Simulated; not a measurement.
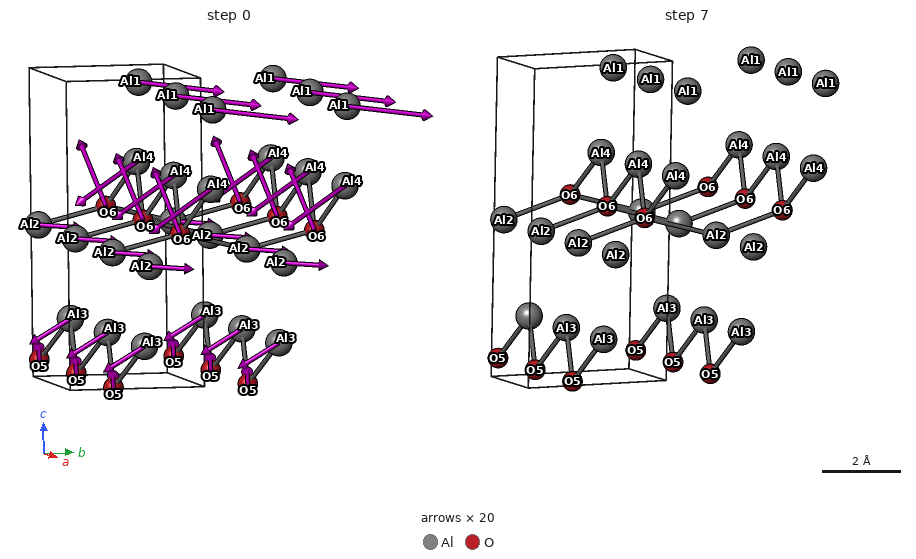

The structure of a crystal of Al2O (a generated structure, set up in P1) (coarse preliminary run) before (left) and after (right) a relaxation, at one scale. The purple arrows give the displacements (the part carried along by the change of the cell is left out), magnified 20 times.

The picture is a ball-and-stick view of the cell of the calculation, repeated 3 × 2 × 1 with one cell outlined, seen slightly off an axis.

Theory: DFT PBE, scalar-relativistic, plane waves, PAW. Settings: plane-wave cutoff 420 eV; k-point mesh 6 × 6 × 2; occupations gaussian; smearing width 0.1 eV; no spin polarisation; cell and atoms relaxed; force threshold 0.04 eV/Å; at most 70 steps.

> Describe what moved and what it gained.

After 5 accepted moves (7 points after the start) the energy has fallen by 43.0 meV per atom. The largest force component goes from 0.63 to 0.0059 eV/Å. The pressure goes from 4.22 to 0.05 GPa. The SCF was repeated twice at an unchanged geometry on a basis and grid sized afresh for the cell, which shifted the energy by 2.5 meV per atom at most. Al1 moves most relative to the cell: 0.13 Å along [3 2 0]. Largest moves by element: Al 0.13 Å, O 0.12 Å. The drawn cell changes as follows: a 2.886 → 2.854 Å (−1.1 %), b 3.674 → 3.760 Å (+2.3 %), c 7.968 → 8.250 Å (+3.5 %), α 91.1° → 87.9°, β 92.3° → 90.1°, γ 90.7° → 90.0°; the volume changes by +4.8 %. Near-neighbour distances that change, for instance: Al4–O6 2.113 → 1.912 Å, Al2–O6 1.929 → 2.023 Å, Al1–O5 1.936 → 2.023 Å, Al3–O5 1.978 → 1.912 Å. Among the angles between lasting bonds that change: Al2–O6–Al2 151.6° → 147.2°, O6–Al2–O6 151.6° → 147.2°, Al1–O5–Al3 107.1° → 111.4°. The space group, which depends on the tolerance, stays P1 (No. 1). The run took 53 s on 1 thread of Arm Neoverse V1 (shared host), peak memory 0.36 GiB.

Limits of the set-up: the k-point mesh may be coarse for a cell with partly filled bands.
